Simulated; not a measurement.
## Nudged elastic band, with input and output: B₉H₂SN₉ (part 1 of 3)

- system: B₉H₂SN₉ (slab, 21 atoms in the cell)
- method: DFT LDA, scalar-relativistic, plane waves, PAW, no spin polarisation

It belongs to a series of runs on one base structure; here: band between the two ends. Figures and captions count atoms from 1; the log counts them from 0 in places.

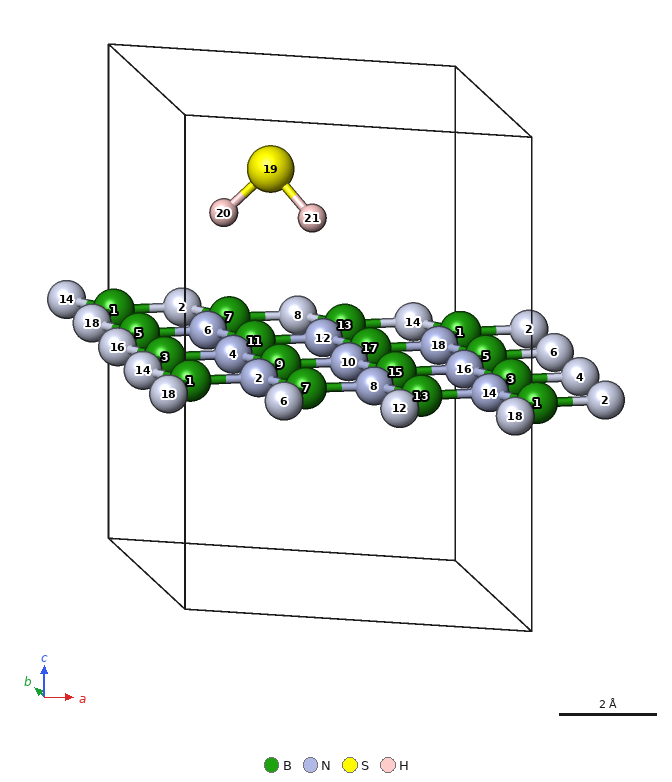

Fig. 1: The structure as given in the input (ball-and-stick view of the cell of the calculation, with the vacuum cut short, seen slightly off an axis; neighbours outside the cell are drawn fainter; atoms are numbered from 1 in the order of the input).

## Key numbers

```json
{"quantity": "outcome", "value": "converged"}
{"quantity": "highest image above the start", "value": "0.000 eV"}
{"quantity": "highest image above the end", "value": "0.000 eV"}
{"quantity": "electrons treated", "value": "80"}
{"quantity": "hardware", "value": "1 thread of Arm Neoverse V1, 24 GiB of memory available, shared host"}
{"quantity": "wall time", "value": "7.9 min"}
{"quantity": "peak memory", "value": "1.1 GiB"}
```

## Input file
```yaml
crystal:
  lattice:
    - [7.53, 0.0, 0.0]
    - [-3.765, 6.521171, 0.0]
    - [0.0, 0.0, 13.0]
  atoms:
    - { symbol: B, position: [0.01653568, 0.00786034, 0.06832625] }
    - { symbol: "N", position: [0.23872267, 0.11888594, 0.0682268] }
    - { symbol: B, position: [0.01646582, 0.34115036, 0.06820501] }
    - { symbol: "N", position: [0.23869963, 0.45222656, 0.06800723] }
    - { symbol: B, position: [0.01614575, 0.67418035, 0.06821874] }
    - { symbol: "N", position: [0.23865359, 0.78554225, 0.06874513] }
    - { symbol: B, position: [0.35012065, 0.00821735, 0.06797323] }
    - { symbol: "N", position: [0.57209022, 0.11896314, 0.06710376] }
    - { symbol: B, position: [0.34983697, 0.34112148, 0.06819174] }
    - { symbol: "N", position: [0.57204098, 0.4522277, 0.06800253] }
    - { symbol: B, position: [0.34961785, 0.67404375, 0.06819148] }
    - { symbol: "N", position: [0.57208496, 0.78557639, 0.06872472] }
    - { symbol: B, position: [0.68329627, 0.00822649, 0.06798055] }
    - { symbol: "N", position: [0.90535852, 0.1188982, 0.06823579] }
    - { symbol: B, position: [0.68309915, 0.34107039, 0.06783103] }
    - { symbol: "N", position: [0.90534415, 0.4522144, 0.06804202] }
    - { symbol: B, position: [0.68318988, 0.67416393, 0.06820858] }
    - { symbol: "N", position: [0.90534797, 0.78553902, 0.06837379] }
    - { symbol: S, position: [0.4334657, 0.84540928, 0.33043975] }
    - { symbol: H, position: [0.29204335, 0.81709335, 0.25783263] }
    - { symbol: H, position: [0.54714456, 0.81682644, 0.25821663] }
basis:
  ecutwfc: 420.0
kpoints:
  mp_grid: { grid: [2, 2, 1] }
hamiltonian:
  xc: lda
scf:
  occupations: { method: fermi_dirac, width: 0.02 }
  lower_state_search: "off"
neb:
  images: 5
  f_tol: 0.03
  initial_path: idpp
  max_iterations: 26
  optimiser: lbfgs
  final_atoms:
    - { symbol: B, position: [0.03744377, 0.03294905, 0.06627582] }
    - { symbol: "N", position: [0.25963706, 0.14395161, 0.06609944] }
    - { symbol: B, position: [0.03736143, 0.36615078, 0.06626772] }
    - { symbol: "N", position: [0.25961907, 0.47726682, 0.06604548] }
    - { symbol: B, position: [0.03708474, 0.69925315, 0.0663897] }
    - { symbol: "N", position: [0.25962963, 0.81062345, 0.06692988] }
    - { symbol: B, position: [0.37105823, 0.03331198, 0.06596739] }
    - { symbol: "N", position: [0.59299498, 0.14403614, 0.06497226] }
    - { symbol: B, position: [0.37077553, 0.36617186, 0.06617251] }
    - { symbol: "N", position: [0.5929628, 0.4772814, 0.06595407] }
    - { symbol: B, position: [0.37063231, 0.69912888, 0.06617081] }
    - { symbol: "N", position: [0.59300468, 0.81061008, 0.0666206] }
    - { symbol: B, position: [0.70417832, 0.03322477, 0.06583723] }
    - { symbol: "N", position: [0.9262697, 0.14394617, 0.06622147] }
    - { symbol: B, position: [0.70403341, 0.36610897, 0.06584738] }
    - { symbol: "N", position: [0.9262904, 0.47729285, 0.06618045] }
    - { symbol: B, position: [0.70411542, 0.69927188, 0.06605977] }
    - { symbol: "N", position: [0.92628221, 0.81059163, 0.06643638] }
    - { symbol: S, position: [0.46839602, 0.87998458, 0.32848431] }
    - { symbol: H, position: [0.32849831, 0.84885072, 0.25441815] }
    - { symbol: H, position: [0.5845826, 0.85066815, 0.25818772] }
  order_check: true
```

Command:
```bash
dft run input.yaml --threads 1 --pin off --max-ram 3072MiB --backend cpu --events-out ev --progress --plain --runs-dir out
```

## Log
```
Warning: neb: disabling space-group detection — the band's intermediate images generally break the endpoint symmetry, so no spatial operation reduces the k-mesh or symmetrises the density, except that a semilocal band can use its path's symmetry ahead of convergence; time reversal is kept, so that k and −k are solved as one point where they differ and the mesh holds both, and exact exchange and, on two spinor components, a DFT+U term hold to it where the run has them: on two components no moment then forms, and a state that bears one, which a typed moment (crystal.atoms[].spin; refused beside efield: under a hybrid functional) reaches, can lie lower, under hf by electronvolts; crystal.symmetry.detect: false (a key that needs symmetry detection or time reversal refuses this as the deck is read) with time_reversal: false beside it drops time reversal too
Engine: dft, aarch64-unknown-linux-gnu
Pseudopotentials: kind: paw
Pseudopotential: B, paw, valence charge 3, recommended cutoff 420 eV (normal), B.paw
Pseudopotential: N, paw, valence charge 5, recommended cutoff 420 eV (normal), N.paw
Pseudopotential: S, paw, valence charge 6, recommended cutoff 420 eV (normal), S.paw
Pseudopotential: H, paw, valence charge 1, recommended cutoff 420 eV (normal), H.paw
Functional definition: SPW92
  exchange = slater_x
  correlation = pw_c
NEB image 0
Crystal: 21 atoms, lattice volume = 638.357 Å³
Basis set: ecut = 420 eV, 12523 PW (Γ)
Bands: 61, of which v1, the nominal top of the filled ones, is band 40 counted from 1 (39 counted from 0)
Symmetry: 1 space group operations
k-points: 4
Non-local potential: B, projectors of the file, l = 0: 2, l = 1: 2, l = 2: 1
Non-local potential: N, projectors of the file, l = 0: 2, l = 1: 2, l = 2: 1
Non-local potential: S, projectors of the file, l = 0: 2, l = 1: 2, l = 2: 2
Non-local potential: H, projectors of the file, l = 0: 2, l = 1: 1
PAW form: soft (Blöchl's): semilocal exchange-correlation on the pseudo side does not see the compensation charge
PAW frozen core: B, regenerated for the run's functional, and the local potential with it (the file was generated under x = pbe(κ = 0.804, μ = 0.2195149727645171), c = pbe(β = 0.06672455060314922))
PAW frozen core: N, regenerated for the run's functional, and the local potential with it (the file was generated under x = pbe(κ = 0.804, μ = 0.2195149727645171), c = pbe(β = 0.06672455060314922))
PAW frozen core: S, regenerated for the run's functional, and the local potential with it (the file was generated under x = pbe(κ = 0.804, μ = 0.2195149727645171), c = pbe(β = 0.06672455060314922))
PAW one-centre angular grid: B, 110 points (default); XC on 64 Gauss nodes
PAW one-centre angular grid: N, 110 points (default); XC on 64 Gauss nodes
PAW one-centre angular grid: S, 110 points (default); XC on 64 Gauss nodes
PAW one-centre angular grid: H, 110 points (default); XC on 64 Gauss nodes
Initial density: superposition of atomic densities (neutral atoms: chi_scale 0, normalization atom), corrected by the library's trained network
Initial wavefunctions: pseudopotential atomic-orbital guess
Functional: x = slater, c = lda
SCF iter   1: F=—  HF=-5637.398486 eV  |F-HF|=—  |Δ(HF+E_count)|=         —  Δρ=5.98e-3  dr2=2.14e-1  ethr=1.77e-3  ⟨swp⟩=12.0  Hψ=1622  notcnv=0  defer=26
preconditioner: auto → Resta (q_TF=auto, 1.930 Å⁻¹)  ε∞=1.9  [insulator: Δε(μ)=4.279 eV  Ē_g=13.666 eV  σ=0.020 eV  W_gap=1.00  n_scr=84 (ndim 8)  ℏωp=13.1 eV  f_vac=0.633  D(μ)=0.00/eV (n_scr^D=0)  ε∞_Penn≈1.9  vacuum switching on, ρ_ref=1.4e-2 e/Å³]
SCF iter   2: F=—  HF=-5637.340572 eV  |F-HF|=—  |Δ(HF+E_count)|=   5.79e-2  Δρ=2.24e-3  dr2=1.96e-2  ethr=2.67e-4  ⟨swp⟩=3.0  Hψ=441  notcnv=0  defer=55
SCF iter   3: F=—  HF=-5637.337791 eV  |F-HF|=—  |Δ(HF+E_count)|=   2.78e-3  Δρ=9.47e-4  dr2=4.32e-3  ethr=2.45e-5  ⟨swp⟩=3.2  Hψ=335  notcnv=0  defer=55
SCF iter   4: F=—  HF=-5637.338330 eV  |F-HF|=—  |Δ(HF+E_count)|=   5.38e-4  Δρ=1.66e-4  dr2=1.64e-4  ethr=5.40e-6  ⟨swp⟩=3.8  Hψ=361  notcnv=0  defer=55
SCF iter   5: F=—  HF=-5637.338345 eV  |F-HF|=—  |Δ(HF+E_count)|=   1.54e-5  Δρ=5.55e-5  dr2=1.50e-5  ethr=2.06e-7  ⟨swp⟩=2.0  Hψ=378  notcnv=0  defer=55
SCF iter   6: F=—  HF=-5637.338259 eV  |F-HF|=—  |Δ(HF+E_count)|=   8.64e-5  Δρ=2.48e-5  dr2=3.89e-6  ethr=1.88e-8  ⟨swp⟩=2.0  Hψ=399  notcnv=0  defer=55
SCF iter   7: F=—  HF=-5637.338258 eV  |F-HF|=—  |Δ(HF+E_count)|=   4.33e-7  Δρ=5.01e-6  dr2=1.53e-7  ethr=4.87e-9  ⟨swp⟩=2.0  Hψ=346  notcnv=0  defer=55
SCF iter   8: F=-5637.338258 eV  HF=-5637.338258 eV  |F-HF|=3.09e-8  |Δ(HF+E_count)|=   7.93e-8  Δρ=1.52e-6  dr2=1.21e-8  ethr=1.25e-10  ⟨swp⟩=4.0  Hψ=714  notcnv=0
SCF 1 converged in 8 iterations: F = -5637.338258 eV  dr2 = 1.21e-8
  greatest PAW one-centre occupation: 0.851 electrons in one spin orbital (limit 2), on the S atom at site 18 (counted from 0), in its partial waves of l = 0
NSCF: frozen V_eff on 4 k-points
NEB image 6
SCF iter   1: F=—  HF=-5637.397681 eV  |F-HF|=—  |Δ(HF+E_count)|=         —  Δρ=5.97e-3  dr2=2.13e-1  ethr=1.77e-3  ⟨swp⟩=11.5  Hψ=1552  notcnv=0  defer=27
preconditioner: auto → Resta (q_TF=auto, 1.930 Å⁻¹)  ε∞=1.9  [insulator: Δε(μ)=4.277 eV  Ē_g=13.666 eV  σ=0.020 eV  W_gap=1.00  n_scr=84 (ndim 8)  ℏωp=13.1 eV  f_vac=0.633  D(μ)=0.00/eV (n_scr^D=0)  ε∞_Penn≈1.9  vacuum switching on, ρ_ref=1.4e-2 e/Å³]
SCF iter   2: F=—  HF=-5637.340060 eV  |F-HF|=—  |Δ(HF+E_count)|=   5.76e-2  Δρ=2.23e-3  dr2=1.95e-2  ethr=2.66e-4  ⟨swp⟩=3.0  Hψ=439  notcnv=0  defer=55
SCF iter   3: F=—  HF=-5637.337325 eV  |F-HF|=—  |Δ(HF+E_count)|=   2.73e-3  Δρ=9.44e-4  dr2=4.29e-3  ethr=2.44e-5  ⟨swp⟩=3.5  Hψ=350  notcnv=0  defer=55
SCF iter   4: F=—  HF=-5637.337857 eV  |F-HF|=—  |Δ(HF+E_count)|=   5.32e-4  Δρ=1.66e-4  dr2=1.64e-4  ethr=5.36e-6  ⟨swp⟩=3.5  Hψ=360  notcnv=0  defer=55
SCF iter   5: F=—  HF=-5637.337859 eV  |F-HF|=—  |Δ(HF+E_count)|=   2.63e-6  Δρ=5.46e-5  dr2=1.48e-5  ethr=2.05e-7  ⟨swp⟩=2.0  Hψ=378  notcnv=0  defer=55
SCF iter   6: F=—  HF=-5637.337795 eV  |F-HF|=—  |Δ(HF+E_count)|=   6.48e-5  Δρ=2.50e-5  dr2=3.90e-6  ethr=1.85e-8  ⟨swp⟩=2.0  Hψ=399  notcnv=0  defer=55
SCF iter   7: F=—  HF=-5637.337794 eV  |F-HF|=—  |Δ(HF+E_count)|=   3.96e-7  Δρ=4.75e-6  dr2=1.39e-7  ethr=4.88e-9  ⟨swp⟩=2.0  Hψ=345  notcnv=0  defer=55
SCF iter   8: F=-5637.337794 eV  HF=-5637.337794 eV  |F-HF|=3.03e-8  |Δ(HF+E_count)|=   9.83e-8  Δρ=1.48e-6  dr2=1.13e-8  ethr=1.25e-10  ⟨swp⟩=4.0  Hψ=713  notcnv=0
SCF 2 converged in 8 iterations: F = -5637.337794 eV  dr2 = 1.13e-8
NSCF: frozen V_eff on 4 k-points
NEB end point (image 0): max|allowed force component| = 1.182e-2 eV/Å (the criterion of neb.relax_end_points is 1.000e-2)
NEB end point (image 6): max|allowed force component| = 2.218e-2 eV/Å (the criterion of neb.relax_end_points is 1.000e-2)
NEB image 1
SCF iter   1: F=—  HF=-5637.398354 eV  |F-HF|=—  |Δ(HF+E_count)|=         —  Δρ=5.97e-3  dr2=2.14e-1  ethr=1.77e-3  ⟨swp⟩=11.5  Hψ=1557  notcnv=0  defer=26
[...]
preconditioner: auto → Resta (q_TF=auto, 1.930 Å⁻¹)  ε∞=1.9  [insulator: Δε(μ)=4.283 eV  Ē_g=13.669 eV  σ=0.020 eV  W_gap=1.00  n_scr=84 (ndim 8)  ℏωp=13.1 eV  f_vac=0.633  D(μ)=0.00/eV (n_scr^D=0)  ε∞_Penn≈1.9  vacuum switching on, ρ_ref=1.4e-2 e/Å³]
NEB image 2
preconditioner: auto → Resta (q_TF=auto, 1.930 Å⁻¹)  ε∞=1.9  [insulator: Δε(μ)=4.285 eV  Ē_g=13.670 eV  σ=0.020 eV  W_gap=1.00  n_scr=84 (ndim 8)  ℏωp=13.1 eV  f_vac=0.633  D(μ)=0.00/eV (n_scr^D=0)  ε∞_Penn≈1.9  vacuum switching on, ρ_ref=1.4e-2 e/Å³]
NEB image 3
preconditioner: auto → Resta (q_TF=auto, 1.930 Å⁻¹)  ε∞=1.9  [insulator: Δε(μ)=4.286 eV  Ē_g=13.670 eV  σ=0.020 eV  W_gap=1.00  n_scr=84 (ndim 8)  ℏωp=13.1 eV  f_vac=0.633  D(μ)=0.00/eV (n_scr^D=0)  ε∞_Penn≈1.9  vacuum switching on, ρ_ref=1.4e-2 e/Å³]
NEB image 4
preconditioner: auto → Resta (q_TF=auto, 1.930 Å⁻¹)  ε∞=1.9  [insulator: Δε(μ)=4.285 eV  Ē_g=13.668 eV  σ=0.020 eV  W_gap=1.00  n_scr=84 (ndim 8)  ℏωp=13.1 eV  f_vac=0.633  D(μ)=0.00/eV (n_scr^D=0)  ε∞_Penn≈1.9  vacuum switching on, ρ_ref=1.4e-2 e/Å³]
NEB image 5
preconditioner: auto → Resta (q_TF=auto, 1.930 Å⁻¹)  ε∞=1.9  [insulator: Δε(μ)=4.282 eV  Ē_g=13.667 eV  σ=0.020 eV  W_gap=1.00  n_scr=84 (ndim 8)  ℏωp=13.1 eV  f_vac=0.633  D(μ)=0.00/eV (n_scr^D=0)  ε∞_Penn≈1.9  vacuum switching on, ρ_ref=1.4e-2 e/Å³]
NEB iter   1: max|band force component| = 1.528e-1 eV/Å  barrier→ = 0.0013 eV  barrier← = 0.0008 eV  CI = image 3  Δτ_max = 0.0025 Å  (56 SCF iters)
NEB image 1
Initial density: handed on by an earlier stage of this run
Initial wavefunctions: those handed on with the density
preconditioner: auto → Resta (q_TF=auto, 1.930 Å⁻¹)  ε∞=1.9  [insulator: Δε(μ)=4.368 eV  Ē_g=13.852 eV  σ=0.020 eV  W_gap=1.00  n_scr=84 (ndim 8)  ℏωp=13.1 eV  f_vac=0.632  D(μ)=0.00/eV (n_scr^D=0)  ε∞_Penn≈1.9  vacuum switching on, ρ_ref=1.4e-2 e/Å³]
NEB image 2
preconditioner: auto → Resta (q_TF=auto, 1.930 Å⁻¹)  ε∞=1.9  [insulator: Δε(μ)=4.366 eV  Ē_g=13.852 eV  σ=0.020 eV  W_gap=1.00  n_scr=84 (ndim 8)  ℏωp=13.1 eV  f_vac=0.632  D(μ)=0.00/eV (n_scr^D=0)  ε∞_Penn≈1.9  vacuum switching on, ρ_ref=1.4e-2 e/Å³]
NEB image 3
preconditioner: auto → Resta (q_TF=auto, 1.930 Å⁻¹)  ε∞=1.9  [insulator: Δε(μ)=4.365 eV  Ē_g=13.852 eV  σ=0.020 eV  W_gap=1.00  n_scr=84 (ndim 8)  ℏωp=13.1 eV  f_vac=0.633  D(μ)=0.00/eV (n_scr^D=0)  ε∞_Penn≈1.9  vacuum switching on, ρ_ref=1.4e-2 e/Å³]
NEB image 4
preconditioner: auto → Resta (q_TF=auto, 1.930 Å⁻¹)  ε∞=1.9  [insulator: Δε(μ)=4.366 eV  Ē_g=13.852 eV  σ=0.020 eV  W_gap=1.00  n_scr=84 (ndim 8)  ℏωp=13.1 eV  f_vac=0.633  D(μ)=0.00/eV (n_scr^D=0)  ε∞_Penn≈1.9  vacuum switching on, ρ_ref=1.4e-2 e/Å³]
```
